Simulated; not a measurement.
```
Sn Se S
1.0
     3.93320    0.00000    0.00000
     0.00000    3.93320    0.00000
     0.00000    0.00000    9.30032
Sn Se S
2 2 2
Cartesian
  1.9666 0.0000 6.2584
  0.0000 1.9666 3.0419
  0.0000 0.0000 0.0000
  1.9666 1.9666 0.0000
  1.9666 0.0000 3.5542
  0.0000 1.9666 5.7461
```

Space group P4/nmm; a structure generated by program, which may or may not match a known phase.

Method: DFT PBE, scalar-relativistic, plane waves, PAW.

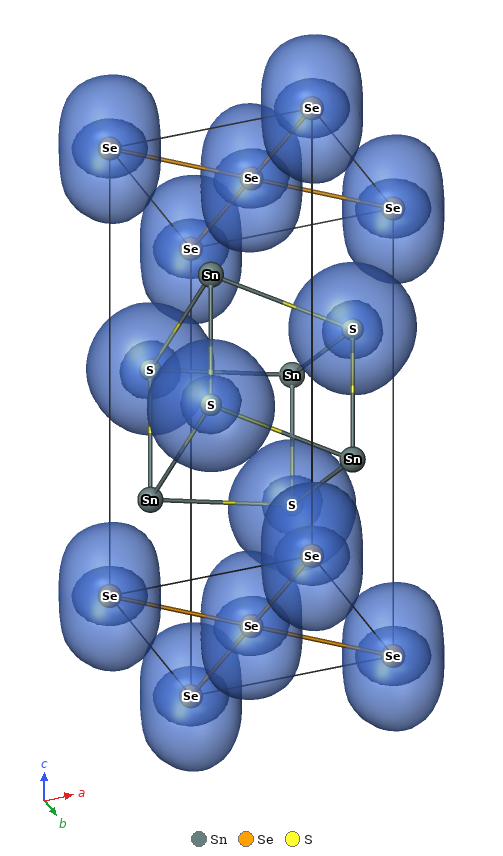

SnSeS. Isosurface of the electron localisation function at 0.7 (blue), seen at an oblique angle. Only the valence region is drawn (cores and ρ < 0.01 e/Å³ removed). Sticks mark near contacts.

Q: Describe the localisation domains.

A: The surface consists of two regions wrapped around S (the valence shell of each) and two regions wrapped around Se (the valence shell of each), counted in one cell of 6 atoms. Any copies at cell faces, edges or corners count once.

Values along the shortest contacts:
Sn–S (2.70 Å): the ELF peaks at about 0.90 in the valence shell of S, 0.8 Å from its nucleus, and drops to about 0.25 between the two atoms. Se–Se (2.78 Å): the ELF is about 0.45 at the midpoint.

Time and hardware: the PBE cell relaxation behind this (6 atoms in its input) took 71 s of wall time on one thread of Intel Xeon 6975P-C (Granite Rapids), with a peak memory of 0.62 GiB. Command: `dft run input.yaml --threads 1 --pin off --max-ram 2560MiB --backend cpu --events-out ev --progress --plain --runs-dir out`. The host was shared, so the time is rough. The program was a development build.
